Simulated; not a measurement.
# FeNi$_{3}$: band-structure calculation

- system: FeNi$_{3}$ (4 atoms in the cell)
- method: DFT PBE, scalar-relativistic, plane waves, PAW, spin-polarised

The structure was made by a generator, so it may or may not be a known phase. Figures and captions count atoms from 1; the log counts them from 0 in places.

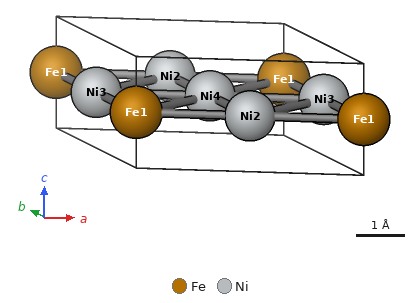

*The structure (ball-and-stick view of the cell of the calculation, seen slightly off an axis; atoms are numbered from 1 in the order of the input). An atom can appear more than once, as a periodic image.*

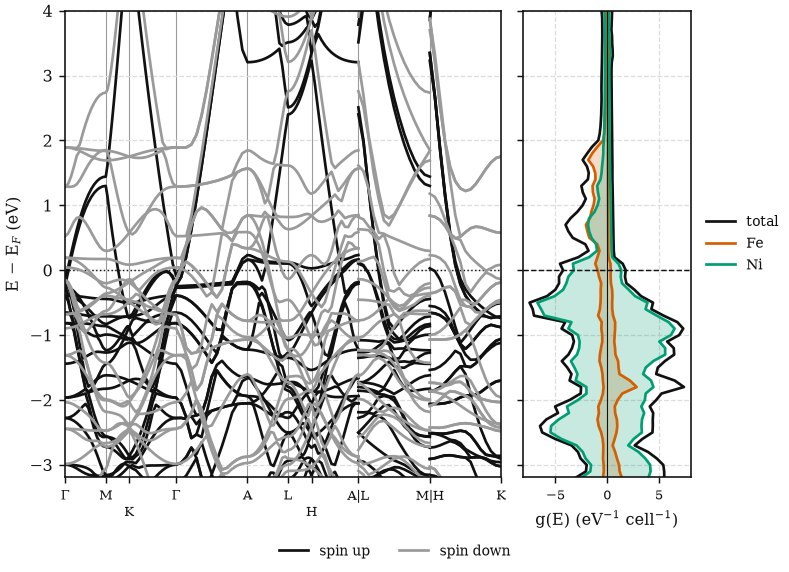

*Band structure along Γ–M–K–Γ–A–L–H–A|L–M|H–K and density of states (projected on Löwdin-orthogonalised atomic shells), with energies from the Fermi level.*

Bands cross the Fermi level: a metal at this level of theory.

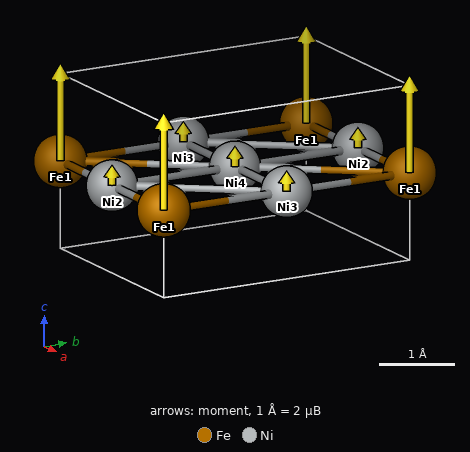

*Magnetic moments of the sites as yellow arrows (ball-and-stick view of the cell of the calculation, seen slightly off an axis; atoms are numbered from 1 in the order of the input); small moments hardly show. The run is collinear, so the axis drawn is arbitrary.*

Site moments: Fe1 (2.70 μB); all 3 Ni atoms (0.59 μB). They are counted near the atoms and needn't add up to the moment of the cell.

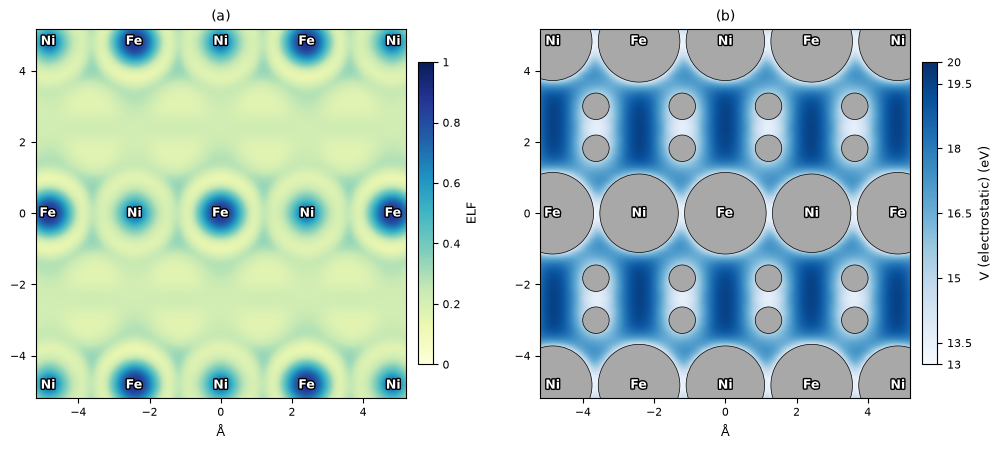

*(a) electron localisation function; (b) electrostatic potential (local pseudopotential plus Hartree) felt by an electron on the (101) plane of the conventional cell. Grey discs, where drawn, cover atomic cores.*

Fe–Ni (2.42 Å): the ELF is about 0.25 at the midpoint; no shared electron pair. The strong features right at Fe and Ni lie inside the PAW spheres (semicore, d or f shells) and say nothing about bonding. Outside the cores the potential energy rises away from the atoms and is highest about 1.7 Å from the nearest atoms; outside the discs it spans about 6 eV, and its zero is arbitrary. The plotted fields are those of the smooth pseudo-waves, so they aren't physical inside the PAW spheres.

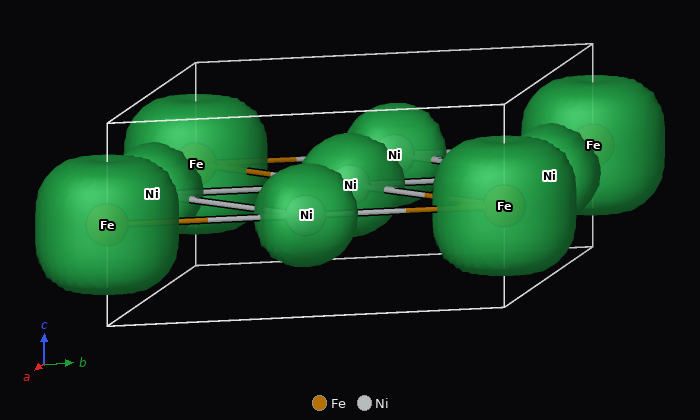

*Isosurface of the spin density (up minus down) at +0.15 e/Å³ (green), seen slightly off an axis. Sticks mark near contacts. The outline is the cell set on symmetry axes.*

The cell of the calculation (4 atoms) carries 4.4 μB net.

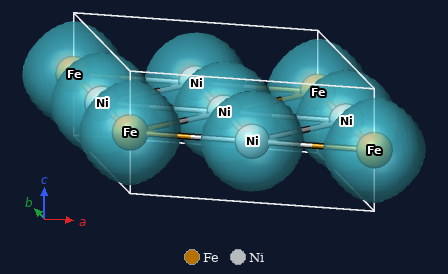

*Isosurface of the valence pseudo-density at 0.5 e/Å³ (cyan), seen slightly off an axis. Sticks mark near contacts. The outline is the cell set on symmetry axes.*

At this value the density breaks into separate islands; it holds about 85 % of the electrons treated as valence (semicore included). It is pinched off along the Fe–Fe (2.39 Å), Ni–Ni (2.39 Å) and Fe–Ni (2.42 Å) contacts. On the grid the lowest density along these lines, outside the cores, is 0.4 e/Å³ (Fe–Fe, 2.39 Å), 0.33 e/Å³ (Ni–Ni, 2.39 Å) and 0.37 e/Å³ (Fe–Ni, 2.42 Å).

The input that produced these results follows, with the program's output.

## Input file
```yaml
crystal:
  lattice:
    - [4.8478452463, 0.0, 0.0]
    - [-2.4239226232, 4.1983571369, 0.0]
    - [0.0, 0.0, 2.3862358174]
  atoms:
    - { symbol: Fe, position: [0.0, 0.0, 0.5], spin: 2.97 }
    - { symbol: Ni, position: [0.5, 0.0, 0.5], spin: 0.65 }
    - { symbol: Ni, position: [0.0, 0.5, 0.5], spin: 0.65 }
    - { symbol: Ni, position: [0.5, 0.5, 0.5], spin: 0.65 }
basis:
  ecutwfc: 420
kpoints:
  mp_grid: { grid: [12, 12, 20] }
  band_path:
    path:
      - [[0.0, 0.0, 0.0], [0.5, 0.0, 0.0], [0.33333333, 0.33333333, 0.0], [0.0, 0.0, 0.0], [0.0, 0.0, 0.5], [0.5, 0.0, 0.5], [0.33333333, 0.33333333, 0.5], [0.0, 0.0, 0.5]]
      - [[0.5, 0.0, 0.5], [0.5, 0.0, 0.0]]
      - [[0.33333333, 0.33333333, 0.5], [0.33333333, 0.33333333, 0.0]]
    npoints: 14
hamiltonian:
  xc: pbe
scf:
  occupations: { method: gaussian, width: 0.1 }
  n_extra_bands: 10
output:
  forces: true
  stress: true
  eigenvalues: true
  populations: true
  dos: { projected: true, de: 0.02, nscf_kmesh: { grid: [15, 15, 24] } }
  bader: true
  write_density: true
  write_potential: true
  elf: true
  volumetric_format: npy
magnetization:
  spin_polarized: true
checkpoint:
  read: start.run
  write: ck
  compress: false
  write_wavefunctions: false
  write_every: 100000
```

Launch command:
```bash
dft run input.yaml --threads 1 --pin off --max-ram 2560MiB --backend cpu --events-out ev --progress --plain --runs-dir out
```

## Log
```
Warning: checkpoint.read: spin seed differs: saved 75cf48f60157…, current 6bcdd3d01f46…; the loaded state replaces the seed-built initial guess (but the starting_ns of a DFT+U solve that opens without the state's occupation matrices), so the run may converge into the producing seed's basin, or, where the symmetry group that follows from this deck's starting moments and starting_ns does not hold the saved magnetisation, lose that magnetisation at its first build. Where atoms have moved since the state was saved, this difference can also decide whether moments are moved with them. A self-consistent run of this deck without the state starts from its starting moments and, under a DFT+U term, its starting_ns
scf.n_extra_bands = 10 over 35 filled bands (N_el = 70.0): the run solves 45 bands
Engine: dft, aarch64-unknown-linux-gnu
Pseudopotentials: kind: paw
Pseudopotential: Fe, paw, valence charge 16, recommended cutoff 420 eV (normal), Fe.paw
Pseudopotential: Ni, paw, valence charge 18, recommended cutoff 420 eV (normal), Ni.paw
Functional definition: PBE
  parameter kappa = 0.804
  parameter beta = 0.06672455060314922
  exchange = pbe_x(kappa = kappa, mu = beta*pi^2/3)
  correlation = pbe_c(beta = beta)
Crystal: 4 atoms, lattice volume = 48.567 Å³
Basis set: ecut = 420 eV, 937 PW (Γ), exchange–correlation on 72×72×32 points (8 copies of the dense FFT grid, shifted against one another)
Bands: 45, of which v1, the nominal top of the filled ones, is band 35 counted from 1 (34 counted from 0)
Symmetry: 24 space group operations
Space group: P6/mmm (ITA 191), of the structure as read, at distance tolerance 3.6e-5 Å
Magnetic group: BNS 191.233 (UNI 1463), of the structure as read, at distance tolerance 3.6e-5 Å
k-points: 209 of 2880
Non-local potential: Fe, projectors of the file, l = 0: 3, l = 1: 2, l = 2: 3, l = 3: 1
Non-local potential: Ni, projectors of the file, l = 0: 3, l = 1: 2, l = 2: 3, l = 3: 1
PAW form: soft (Blöchl's): semilocal exchange-correlation on the pseudo side does not see the compensation charge
PAW one-centre angular grid: Fe, 590 points (default); XC on 64 Gauss nodes
PAW one-centre angular grid: Ni, 590 points (default); XC on 64 Gauss nodes
Initial density: read from a saved state, or passed on in memory by an earlier SCF of this step, an earlier step, the calling program or the single point that the run made first
Stability of the state it starts from, as read at its close in the collinear treatment: not read negative (Ritz values of 1 − χ₀K, real part plus size of imaginary part, from 0.14 to 0.54, by its mixing steps under the symmetry group of the SCF that read it); its run was given moments
Starting moments: Σ|m| = 4.92 μB on 4 of 4 sites; this step starts from the density that it was given
Initial wavefunctions: pseudopotential atomic-orbital guess
Functional: x = pbe(κ = 0.804, μ = 0.2195149727645171), c = pbe(β = 0.06672455060314922)
iter 1 solved again at ethr=2.75e-8 eV; its pass at ethr=3.10e-3 eV (dr2=1.92e-5 eV) is discarded
SCF iter   1: F=—  HF=-21998.044114 eV  |F-HF|=—  |Δ(HF+E_count)|=         —  Δρ=4.93e-7 (↑3.31e-7 ↓4.93e-7)  dr2=2.14e-10  dr2_m=6.42e-12  M=4.417 μB ∫|m|=4.736 μB  β_m=0.30  ethr=2.75e-8  ⟨swp⟩=3.9  Hψ=116957  notcnv=0
eigensolver tolerance schedule: the retry pair's looser diagonalisation over-reported the residual by 90092.74 of it (diagonalisation noise at 3.97 of the residual, at the tolerance the schedule requests for it); recorded, not acted on — ethr = c·dr2/N_el stays at c = 1.0e-1
preconditioner: auto → Kerker (q_TF=auto, 2.900 Å⁻¹)  [metal: Δε(μ)=0.003 eV  Ē_g=7.896 eV  σ=0.100 eV  W_gap=0.01  n_scr=14 (ndim 8)  ℏωp=32.8 eV  f_vac=0.000  D(μ)=6.39/eV (n_scr^D=98)]
spin=Collinear: Kerker preconditioning applied to the charge; magnetization (m = ρ↑ − ρ↓) channel mixes plain (no charge-response kernel on spin).
SCF iter   2: F=-21998.044114 eV  HF=-21998.044114 eV  |F-HF|=8.91e-10  |Δ(HF+E_count)|=   3.08e-8  Δρ=1.01e-6 (↑4.66e-7 ↓1.01e-6)  dr2=9.16e-10  dr2_m=3.86e-11  M=4.417 μB ∫|m|=4.736 μB  ethr=1.00e-12  ⟨swp⟩=10.9  Hψ=123123  notcnv=0
SCF 1 converged in 2 iterations: F = -21998.044114 eV  dr2 = 9.16e-10
  greatest PAW one-centre occupation: 1.002 electrons in one spin orbital (limit 2), on the Fe atom at site 0 (counted from 0), in its partial waves of l = 1
NSCF: frozen V_eff on 129 k-points
NSCF: frozen V_eff on 351 k-points
SCF converged after 2 iterations
Magnetization: 4.4170 μB (37.2085 up, 32.7915 down)
Absolute magnetization: 4.7379 μB (∫|ρ↑−ρ↓|, with the PAW one-centre terms)
Spin contamination: 0.1037 ħ² per cell (⟨S²⟩ above its minimum at these occupations)
Per-site moments (μB) at R_I (Å): [(2.7028427812884828, 0.9843222746774999), (0.5905374155753872, 0.9843222746774999), (0.590537415575387, 0.9843222746774999), (0.590537415575387, 0.9843222746774999)]
Free energy (F): -21998.044114 eV
Harris-Foulkes:  -21998.044114 eV  (|F-HF|=8.91e-10)
Internal energy: -21998.012165 eV  (E = F + TS)
E sigma→0 (E₀):  -21998.028139 eV
Entropy (-TS):   -0.031949 eV (-7.987 meV/atom)
Fermi energy:    16.208758 eV
--- Per-component energies (eV) ---
  E_band       = -1200.053032
  E_kinetic    = 1195.501910
  E_local      = -13274.011407  (includes V_loc(G=0)·N_el)
  E_nonlocal   = 2134.128231
  E_hartree    = 5553.523823
  E_xc         = -369.453665
  E_vxc        = -475.989829  (∫ρ·V_xc dr)
  E_paw        = -6262.325341  (= ΣΔE_a)
  E_vpaw       = -1886.734453  (= ΣTr[D̂ρ^β])
  E_aug_tail   = 0.002758  (compensation charges beyond the density's cutoff)
  E_ewald      = -10975.378474
  E_smearing   = -0.031949  (= −TS)
  E_closure    = 0.000000  (closes the sum)
  Σ components = -21998.044114   (vs F -21998.044114, Δ=0.00e0)
--- Forces (eV/Å), atoms counted from 1 ---
  atom   1  Fe     0.00000000    -0.00000000     0.00000000
  atom   2  Ni     0.00000000     0.00000000     0.00000000
  atom   3  Ni     0.00000000     0.00000000     0.00000000
  atom   4  Ni     0.00000000     0.00000000     0.00000000
  max |Σ_I F_I| component: 1.85e-28 eV/Å
--- Stress (GPa, compression-positive) ---
       -0.005104       0.000000       0.000000
        0.000000      -0.005104       0.000000
        0.000000       0.000000       0.029709
  P = ⅓ Tr σ = 0.0065 GPa (0.065 kbar)
--- Band table (eV; the first three rows and the last of 418) ---
  k-point 0 ↑: bands = ["-87.1650", "-87.1410", "-87.1410", "-72.4293", "-47.6838", "-47.6838", "-47.6623", "-47.5944", "-47.4714", "-47.4714", "-47.3477", "-47.3294", "-47.3294", "-38.4979", "-38.4979", "-38.2265", "7.8184", "11.4259", "11.4259", "11.8872", "12.1932", "12.9433", "13.2126", "13.2126", "13.9304", "13.9304", "14.2460", "14.2460", "14.7680", "15.3928", "15.3928", "15.5573", "15.8195", "15.8195", "15.9384", "15.9620", "15.9620", "15.9746", "15.9746", "16.1213", "21.4233", "21.4233", "21.7362", "32.7358", "33.1603"]
  k-point 1 ↑: bands = ["-87.1645", "-87.1405", "-87.1405", "-72.4281", "-47.6833", "-47.6833", "-47.6618", "-47.5941", "-47.4711", "-47.4711", "-47.3521", "-47.3337", "-47.3337", "-38.4970", "-38.4970", "-38.2355", "7.8880", "11.4515", "11.4515", "11.9170", "12.2351", "12.9925", "13.2698", "13.2698", "13.9359", "13.9359", "14.0677", "14.0677", "14.5733", "15.3452", "15.3452", "15.5300", "15.7973", "15.7973", "15.9399", "15.9636", "15.9636", "16.2151", "16.2151", "16.3618", "21.4355", "21.4355", "21.7475", "32.8311", "32.9171"]
  k-point 2 ↑: bands = ["-87.1631", "-87.1392", "-87.1392", "-72.4248", "-47.6820", "-47.6820", "-47.6604", "-47.5930", "-47.4700", "-47.4700", "-47.3651", "-47.3462", "-47.3462", "-38.4943", "-38.4943", "-38.2617", "8.0942", "11.5238", "11.5238", "11.9932", "12.3612", "13.1467", "13.4414", "13.4414", "13.6823", "13.6823", "13.9518", "13.9518", "14.1872", "15.2462", "15.2462", "15.4517", "15.7338", "15.7338", "15.9442", "15.9684", "15.9684", "16.7471", "16.7471", "16.8860", "21.4725", "21.4725", "21.7814", "31.1142", "33.1136"]
  k-point 208 ↓: bands = ["-86.3916", "-86.3916", "-86.3796", "-69.2367", "-46.8914", "-46.8760", "-46.8760", "-46.8262", "-46.8262", "-46.8232", "-46.8232", "-46.8135", "-46.7557", "-35.5632", "-35.3794", "-35.3794", "13.0186", "13.1780", "13.1780", "13.7857", "13.7857", "14.1169", "14.1169", "14.3427", "14.3477", "14.4766", "14.4766", "15.1411", "15.1411", "15.2093", "15.8514", "15.8514", "16.4413", "17.0486", "17.0486", "17.3882", "19.9064", "20.0810", "20.0810", "20.4676", "20.4676", "21.5388", "25.6882", "27.2707", "27.2707"]
--- Löwdin populations: 4 sites ---
  site symbol       q [e]    m [muB]
     0     Fe     15.7330     2.8034
     1     Ni     17.8019     0.5771
     2     Ni     17.8019     0.5771
     3     Ni     17.8019     0.5771
  spilling = 0.012306 (of n_electrons = 70.000000)
--- Bader charges: 4 sites ---
  site symbol  charge [e]  shift [e]    m [muB]
     0     Fe      0.2601     0.0018     2.7847
     1     Ni     -0.0867     0.0006     0.5441
     2     Ni     -0.0867     0.0006     0.5441
     3     Ni     -0.0867     0.0006     0.5441
  estimated error of the sums over rays = 2.9e-4 e
```

## File populations.tsv
```
# site	symbol	l	j	q_up	q_dn
# orbitals = lowdin
# n_electrons = 70.000000
# spilling = 0.012306
0	Fe	0_3S	-	0.993301	0.993678
0	Fe	0_4S	-	0.483978	0.464895
0	Fe	1_3P	-	2.998089	2.997328
0	Fe	2_3D	-	4.792792	2.008902
1	Ni	0_3S	-	0.997791	0.997805
1	Ni	0_4S	-	0.467169	0.483414
1	Ni	1_3P	-	2.998726	2.998519
1	Ni	2_3D	-	4.725800	4.132657
2	Ni	0_3S	-	0.997791	0.997805
2	Ni	0_4S	-	0.467169	0.483414
2	Ni	1_3P	-	2.998726	2.998519
2	Ni	2_3D	-	4.725800	4.132657
3	Ni	0_3S	-	0.997791	0.997805
3	Ni	0_4S	-	0.467169	0.483414
3	Ni	1_3P	-	2.998726	2.998519
3	Ni	2_3D	-	4.725800	4.132657
```

## Key numbers

```tsv
quantity	value
outcome	converged
space group (tolerance 0.01 Å)	P6/mmm (191)
electrons treated	70
free energy	−21998.0441 eV
Fermi energy	16.209 eV
gap on the k-point mesh	none (metallic)
net moment of the cell	4.42 μB
integrated absolute moment	4.74 μB
pressure	0.01 GPa
largest force (length of the vector)	under 0.001 eV/Å
hardware	1 thread of Arm Neoverse V2, 24 GiB of memory available, shared host
wall time	2.1 min
peak memory	0.85 GiB
```

Warnings of the run: no lower state was ruled out.
